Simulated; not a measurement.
# Geometry relaxation of MoSi$_{2}$ (part 2 of 2)

The same run, continued: MoSi$_{2}$ (6 atoms in the cell); DFT, PBEsol, plane waves, PAW, no spin polarisation; cutoff 420 eV, 6×6×6 k-mesh, Fermi–Dirac smearing of 0.05 eV. The structure was built on a prototype by a generator.

Geometry of the input (Å; fractional positions):
```
0.0744  3.9893  4.3694
2.2947  0.0592  4.3544
2.3040  3.9782  0.0491
Si 0.1150  0.3988  0.0481
Si 0.4349  0.0632  0.4179
Si 0.1884  0.8127  0.1465
Si 0.8480  0.1486  0.8508
Mo 0.7679  0.7582  0.7228
Mo 0.4933  0.5177  0.4943
```

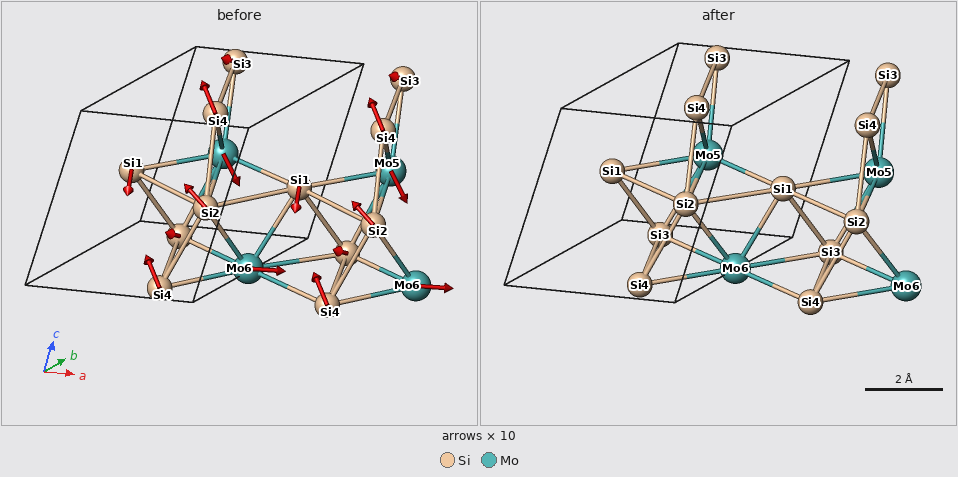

Fig. 1: Before (left) and after (right) the relaxation, at one scale (ball-and-stick view of the reduced cell, repeated 2 × 1 × 1, seen at an oblique angle). The red arrows give the displacements (without the part carried along by the change of the cell), magnified 10 times. Over 4 geometry steps the energy falls by 73.8 meV per atom. Largest force component: 1.8 eV/Å at the start, 0.00038 eV/Å at the end. The pressure goes from 7.99 to 0.01 GPa. Si4 moves most relative to the cell: 0.11 Å. Largest moves by element: Si 0.11 Å, Mo 0.10 Å. The volume changes by +2.3 %, with a 4.514 → 4.589 Å (+1.7 %), b 4.525 → 4.571 Å (+1.0 %), c 4.862 → 4.927 Å (+1.3 %), α 63.1° → 62.4°, γ 61.1° → 60.1°. Among the contacts that change: Si2–Mo5 2.528 → 2.673 Å, Si4–Mo6 2.487 → 2.632 Å, Si1–Si2 2.531 → 2.663 Å, Si2–Mo6 2.425 → 2.556 Å. The space group (tolerance 0.01 Å) goes from P1 (No. 1) to Fddd (No. 70). A last SCF at the same geometry on a re-selected plane-wave basis shifts the energy by −0.1 meV per atom. (Atoms are counted from 1 in the order of the input.)

```
basis re-selected at this cell: Δ(F+E_penalty+E_count) = -4.864e-4 eV, ΔP = +0.007 GPa vs the last step (what re-selecting the basis moved, of the pressure what is left beyond the Pulay correction that the steps carried, after the strain that the cell walked since its last selection, with what the two solves' SCF thresholds leave and, on support functions, any second-order correction that the steps lacked; it is no measure of the basis error at this ecutwfc). This SCF's stress stands 1.48e-2 GPa from its target on what of the cell is left free (relax.cell.stress_tol is 5.00e-2 GPa) and its largest allowed force component is 3.82e-4 eV/Å (relax.f_tol is 1.00e-2 eV/Å): within both
SCF converged after 8 iterations
Free energy (F): -12284.063286 eV
Harris-Foulkes:  -12284.063286 eV  (|F-HF|=0.00e0)
Internal energy: -12284.052822 eV  (E = F + TS)
E sigma→0 (E₀):  -12284.058054 eV
Entropy (-TS):   -0.010463 eV (-1.744 meV/atom)
Fermi energy:    16.337063 eV
--- Per-component energies (eV) ---
  E_band       = -82.427657
  E_kinetic    = 1066.188860
  E_local      = -2280.161420  (includes V_loc(G=0)·N_el)
  E_nonlocal   = 390.322492
  E_hartree    = 850.280062
  E_xc         = -594.202152
  E_vxc        = -658.422605  (∫ρ·V_xc dr)
  E_paw        = -8283.825514  (= ΣΔE_a)
  E_vpaw       = -300.915185  (= ΣTr[D̂ρ^β])
  E_aug_tail   = 0.000077  (compensation charges beyond the density's cutoff)
  E_ewald      = -3433.200068
  E_core_change = 0.544841  (= ΣΔE_core)
  E_smearing   = -0.010463  (= −TS)
  E_closure    = -0.000000  (closes the sum)
  Σ components = -12284.063286   (vs F -12284.063286, Δ=0.00e0)
--- Forces (eV/Å), atoms counted from 1 ---
  atom   1  Si    -0.00018996    -0.00031405    -0.00003434
  atom   2  Si    -0.00001572     0.00017238     0.00005315
  atom   3  Si     0.00022398     0.00038181     0.00005451
  atom   4  Si    -0.00000492    -0.00018778    -0.00010135
  atom   5  Mo     0.00004874     0.00011736     0.00020739
  atom   6  Mo    -0.00006211    -0.00016972    -0.00017936
  max |Σ_I F_I| component: 8.77e-10 eV/Å
--- Stress (GPa, compression-positive) ---
        0.003274      -0.006460      -0.002474
       -0.006460       0.009036      -0.005953
       -0.002474      -0.005953       0.004589
  P = ⅓ Tr σ = 0.0056 GPa (0.056 kbar)
--- Band table (eV; the first three rows and the last of 112) ---
  k-point 0: bands = ["-44.3100", "-44.2679", "-18.6723", "-18.5536", "-18.5472", "-18.5321", "-18.4423", "-18.3670", "2.5690", "7.5418", "9.6543", "9.7631", "10.0220", "10.8720", "11.4711", "12.0765", "12.2730", "13.0714", "13.9209", "14.0748", "14.2112", "16.6239", "18.5956", "18.8697", "19.2727", "19.3701", "19.5532", "19.5771"]
  k-point 1: bands = ["-44.3078", "-44.2699", "-18.6678", "-18.5626", "-18.5575", "-18.5217", "-18.4414", "-18.3713", "2.9098", "7.5011", "8.5125", "9.3289", "10.2235", "11.5215", "11.9580", "12.2869", "12.8626", "13.0860", "13.4330", "13.7829", "14.0810", "16.2741", "18.2890", "18.3886", "18.6395", "18.8142", "19.1666", "19.6655"]
  k-point 2: bands = ["-44.3025", "-44.2749", "-18.6586", "-18.5885", "-18.5658", "-18.5032", "-18.4445", "-18.3772", "3.8605", "6.9373", "7.3867", "9.2609", "10.3505", "10.8984", "11.9623", "12.4857", "12.8593", "13.5825", "13.9692", "14.0848", "14.8160", "15.7656", "17.3477", "17.7005", "17.9208", "18.3763", "19.5524", "20.2407"]
  k-point 111: bands = ["-44.2990", "-44.2783", "-18.6525", "-18.6038", "-18.5697", "-18.4900", "-18.4509", "-18.3786", "4.9188", "5.7619", "7.2059", "9.3805", "10.4227", "10.5166", "11.8925", "12.3337", "12.8372", "13.3336", "14.1566", "14.4974", "15.7852", "16.2869", "16.6373", "17.4318", "18.0778", "18.2831", "19.1188", "20.5979"]
--- Relaxed structure (5 steps of the walk, 5 accepted, 1 SCFs on fresh bases) ---
  F+E_penalty+E_count = -12284.06328567 eV   max|allowed force component| = 3.818e-4 eV/Å   (the final SCF, on the basis selected at the relaxed cell)
  cell:  # Å, volume = 79.3861 Å³
    - [0.00010756996840715488, 3.9795442467311424, 4.364508892821707]
    - [2.285463639081517, 0.00014480523709085869, 4.3644255852819684]
    - [2.285501807680234, 3.979480273966874, 0.00013056624162573194]
  atoms:
    - { symbol: Si, position: [0.10215112188303532, 0.40562412815334203, 0.07431642536536243] }
    - { symbol: Si, position: [0.4303475200373864, 0.0774287590555918, 0.40250904050307396] }
    - { symbol: Si, position: [0.18035090341770565, 0.8274227551864184, 0.15249152063965576] }
    - { symbol: Si, position: [0.8521565953330656, 0.15562011923869495, 0.8242985679934055] }
    - { symbol: Mo, position: [0.766248025270345, 0.7415267860899094, 0.7384074189930693] }
    - { symbol: Mo, position: [0.5162542642584603, 0.4915215553760444, 0.4884028056054327] }
```

### File rho_z.tsv
```
# z_ang	rho[e/angstrom^3]
# format = dft-planar-average/11
# lattice	0.000107570	3.979544247	4.364508893
# lattice	2.285463639	0.000144805	4.364425585
# lattice	2.285501808	3.979480274	0.000130566
# sites	6
# site	14	1.096900509	0.702314395	2.216165506
# site	14	1.096942046	3.314374996	2.216240189
# site	14	2.239583668	1.324671214	4.398388075
# site	14	2.239691658	6.671497302	4.398545094
# site	42	3.382446423	5.987903056	6.580731209
# site	42	2.239655671	3.998117193	4.398469348
0.000000	3.410993e-1
0.143409	3.245178e-1
0.286818	3.134699e-1
0.430228	3.075268e-1
0.573637	3.068519e-1
0.717046	3.114337e-1
0.860455	3.211945e-1
1.003864	3.361591e-1
1.147273	3.589596e-1
1.290683	3.948501e-1
1.434092	4.473105e-1
1.577501	5.140282e-1
1.720910	5.859828e-1
1.864319	6.513920e-1
2.007729	7.021663e-1
2.151138	7.372831e-1
2.294547	7.614032e-1
2.437956	7.797140e-1
2.581365	7.935956e-1
2.724774	8.016201e-1
2.868184	8.025644e-1
3.011593	7.962943e-1
3.155002	7.837547e-1
3.298411	7.665481e-1
3.441820	7.443090e-1
3.585230	7.126048e-1
3.728639	6.660598e-1
3.872048	6.039146e-1
4.015457	5.325643e-1
4.158866	4.634118e-1
4.302275	4.067666e-1
4.445685	3.667539e-1
```

### File v_z.tsv
```
# z_ang	v_es[eV]	v_tot[eV]
# format = dft-planar-average/11
# xc	pbesol
# density_cutoff_ev	1680
# datasets	Si=:simpson_from_first_knot:soft:shift=-540422	Mo=:simpson_from_first_knot:soft:shift=-753884
# lattice	0.000107570	3.979544247	4.364508893
# lattice	2.285463639	0.000144805	4.364425585
# lattice	2.285501808	3.979480274	0.000130566
# sites	6
# site	14	1.096900509	0.702314395	2.216165506
# site	14	1.096942046	3.314374996	2.216240189
# site	14	2.239583668	1.324671214	4.398388075
# site	14	2.239691658	6.671497302	4.398545094
# site	42	3.382446423	5.987903056	6.580731209
# site	42	2.239655671	3.998117193	4.398469348
0.000000	6.185299e0	-5.631821e0
0.143409	6.022531e0	-5.835503e0
0.286818	5.761755e0	-6.163844e0
0.430228	5.554647e0	-6.414594e0
0.573637	5.528051e0	-6.446697e0
0.717046	5.696362e0	-6.243486e0
0.860455	5.959747e0	-5.916391e0
1.003864	6.158345e0	-5.661580e0
1.147273	6.190752e0	-5.664039e0
1.290683	5.999091e0	-6.005749e0
1.434092	5.571384e0	-6.648814e0
1.577501	4.985751e0	-7.484709e0
1.720910	4.347429e0	-8.356696e0
1.864319	3.748702e0	-9.125102e0
2.007729	3.324010e0	-9.657837e0
2.151138	3.117027e0	-9.922928e0
2.294547	3.081807e0	-9.996152e0
2.437956	3.165843e0	-9.945202e0
2.581365	3.328809e0	-9.814868e0
2.724774	3.493750e0	-9.692511e0
2.868184	3.518248e0	-9.675642e0
3.011593	3.376573e0	-9.777930e0
3.155002	3.201785e0	-9.916863e0
3.298411	3.093952e0	-9.993235e0
3.441820	3.093601e0	-9.956759e0
3.585230	3.251096e0	-9.749711e0
3.728639	3.617999e0	-9.289177e0
3.872048	4.184028e0	-8.570448e0
4.015457	4.822988e0	-7.712164e0
4.158866	5.430540e0	-6.852094e0
4.302275	5.909893e0	-6.145910e0
4.445685	6.164417e0	-5.719792e0
```

### Trajectory as extended XYZ (Å, eV, eV/Å), 6 frames, from step=1 to step=6
```
6
Lattice="0.0744 3.9893 4.3694 2.2947 0.0592 4.3544 2.3040 3.9782 0.0491" Properties=species:S:1:pos:R:3:forces:R:3 step=1 energy=-12283.62000 pressure_GPa=7.99
Si    1.0347    0.6737    2.2414    1.0045   0.4930  -0.6479
Si    1.1401    3.4010    2.1958    0.2908  -1.1211   0.5968
Si    2.2164    1.3825    4.3692    0.3897  -0.0710   0.5879
Si    2.3641    6.7765    4.3941    0.0703  -1.0051   0.6773
Mo    3.4623    5.9838    6.6921    0.0154   0.7794  -1.5932
Mo    2.3636    3.9650    4.4339   -1.7707   0.9248   0.3791
6
Lattice="-0.0191 3.9616 4.3624 2.2800 -0.0121 4.3633 2.2682 3.9560 -0.0046" Properties=species:S:1:pos:R:3:forces:R:3 step=2 energy=-12283.97780 pressure_GPa=1.28
Si    1.0548    0.6651    2.2349    0.3221   0.1971  -0.2810
Si    1.0925    3.3136    2.2151   -0.0028  -0.3594   0.1213
Si    2.2249    1.3242    4.3583    0.1185  -0.0583   0.3297
Si    2.2102    6.6731    4.3802    0.0121  -0.3375   0.1906
Mo    3.3696    5.9114    6.5500   -0.2816   0.6268   0.7433
Mo    2.2276    3.9643    4.4484   -0.1684  -0.0687  -1.1039
6
Lattice="-0.0071 3.9719 4.3585 2.2833 -0.0081 4.3620 2.2807 3.9743 -0.0059" Properties=species:S:1:pos:R:3:forces:R:3 step=3 energy=-12284.06222 pressure_GPa=0.17
Si    1.0927    0.6977    2.2124    0.0178  -0.0087   0.0088
Si    1.0908    3.3075    2.2119   -0.0052   0.0028   0.0009
Si    2.2368    1.3163    4.3932   -0.0092   0.0033   0.0012
Si    2.2296    6.6604    4.3899    0.0075  -0.0060  -0.0088
Mo    3.3720    5.9713    6.5701   -0.0057   0.0122  -0.0126
Mo    2.2341    3.9876    4.3912   -0.0052  -0.0037   0.0104
6
Lattice="0.0010 3.9835 4.3674 2.2857 0.0029 4.3653 2.2857 3.9812 0.0027" Properties=species:S:1:pos:R:3:forces:R:3 step=4 energy=-12284.06272 pressure_GPa=-0.08
Si    1.0977    0.7035    2.2169   -0.0031   0.0068  -0.0003
Si    1.0980    3.3173    2.2188   -0.0018  -0.0045  -0.0010
Si    2.2393    1.3284    4.3998    0.0028  -0.0066   0.0014
Si    2.2399    6.6763    4.4033    0.0032   0.0046   0.0003
Mo    3.3838    5.9943    6.5854   -0.0002  -0.0017   0.0023
Mo    2.2401    4.0023    4.4017   -0.0007   0.0014  -0.0027
6
Lattice="0.0001 3.9795 4.3645 2.2855 0.0001 4.3644 2.2855 3.9795 0.0001" Properties=species:S:1:pos:R:3:forces:R:3 step=5 energy=-12284.06280 pressure_GPa=-0.00
Si    1.0969    0.7023    2.2162   -0.0001  -0.0003   0.0000
Si    1.0969    3.3144    2.2162   -0.0001   0.0002   0.0001
Si    2.2396    1.3247    4.3984    0.0001   0.0004   0.0000
Si    2.2397    6.6715    4.3985    0.0001  -0.0002  -0.0001
Mo    3.3824    5.9879    6.5807    0.0000   0.0001   0.0002
Mo    2.2397    3.9981    4.3985   -0.0001  -0.0002  -0.0002
6
Lattice="0.0001 3.9795 4.3645 2.2855 0.0001 4.3644 2.2855 3.9795 0.0001" Properties=species:S:1:pos:R:3:forces:R:3 step=6 energy=-12284.06329 pressure_GPa=0.01
Si    1.0969    0.7023    2.2162   -0.0002  -0.0003   0.0000
Si    1.0969    3.3144    2.2162    0.0000   0.0002   0.0001
Si    2.2396    1.3247    4.3984    0.0002   0.0004   0.0001
Si    2.2397    6.6715    4.3985    0.0000  -0.0002  -0.0001
Mo    3.3824    5.9879    6.5807    0.0000   0.0001   0.0002
Mo    2.2397    3.9981    4.3985   -0.0001  -0.0002  -0.0002
```

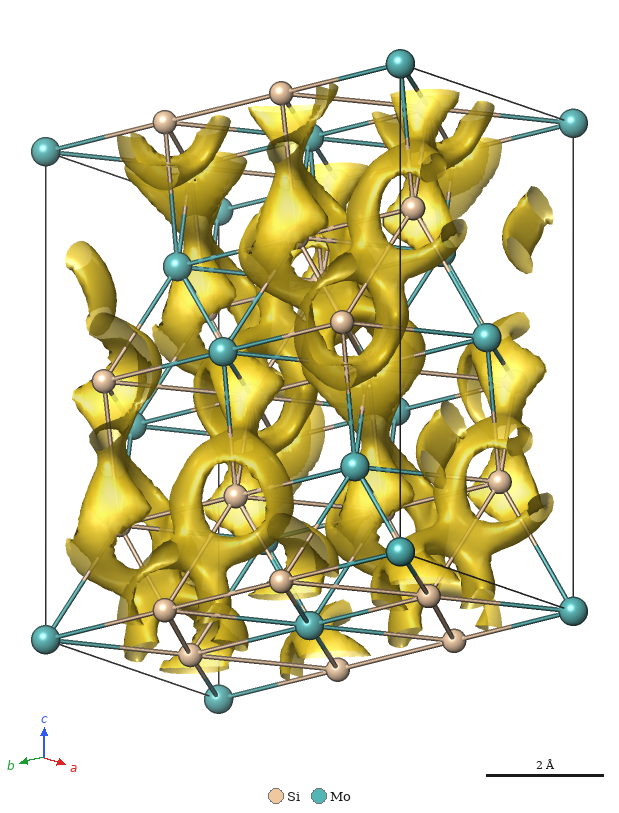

Fig. 2: Isosurface of the electron localisation function at 0.65 (yellow), seen at an oblique angle. Only the valence region is drawn (cores and ρ < 0.01 e/Å³ removed). Sticks mark near contacts. The outline is the cell set on symmetry axes. Values along some short contacts: Si–Si (2.54 Å): the ELF peaks at about 0.70 between the atoms. Si–Mo (2.56 Å): the ELF is about 0.40 at the midpoint. In a PAW calculation such maps are meaningful between the atoms, not at the nuclei.

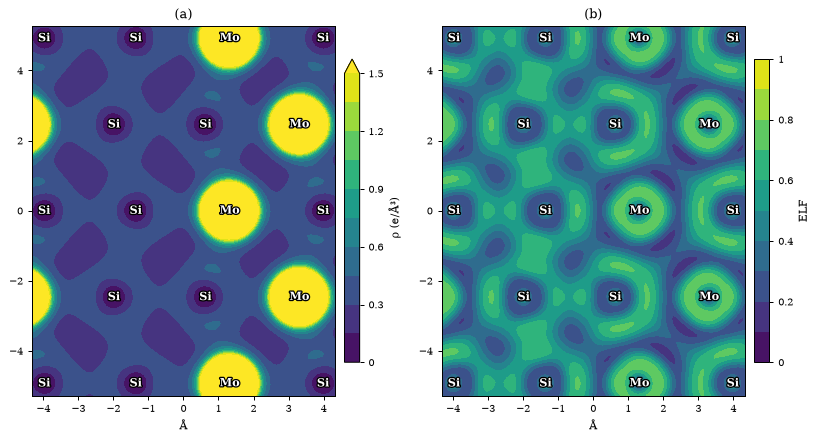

Fig. 3: (a) valence electron density; (b) ELF on the (101) plane of the conventional cell. Atoms in the plane: Si and Mo. Si–Si (2.54 Å): the density is about 0.38 e/Å³ at the midpoint, a local maximum along the line; the ELF peaks at about 0.70 between the atoms. Si–Mo (2.56 Å): the density is about 0.43 e/Å³ at the midpoint; the ELF is about 0.40 at the midpoint. Si–Si (2.61 Å): ρ at the midpoint is about 0.33 e/Å³, a local maximum along the line; the ELF peaks at about 0.65 between the atoms. Si–Mo (2.67 Å): the density is about 0.37 e/Å³ at the midpoint; the ELF is about 0.40 at the midpoint. Away from the nuclei the density in this plane falls to 0.19 e/Å³ at its lowest. The strong features right at Mo lie inside the PAW spheres (semicore, d or f shells) and say nothing about bonding.

Timing: the PBEsol relaxation behind this (6 atoms in its input) took 79 s on 2 threads of Arm Neoverse V2, with a peak memory of 0.49 GiB. Launch command: `dft run input.yaml --threads 2 --pin off --max-ram 2211MiB --backend cpu --events-out ev --progress --plain --runs-dir out`. The host was shared, so the time is rough. The program was a development build.
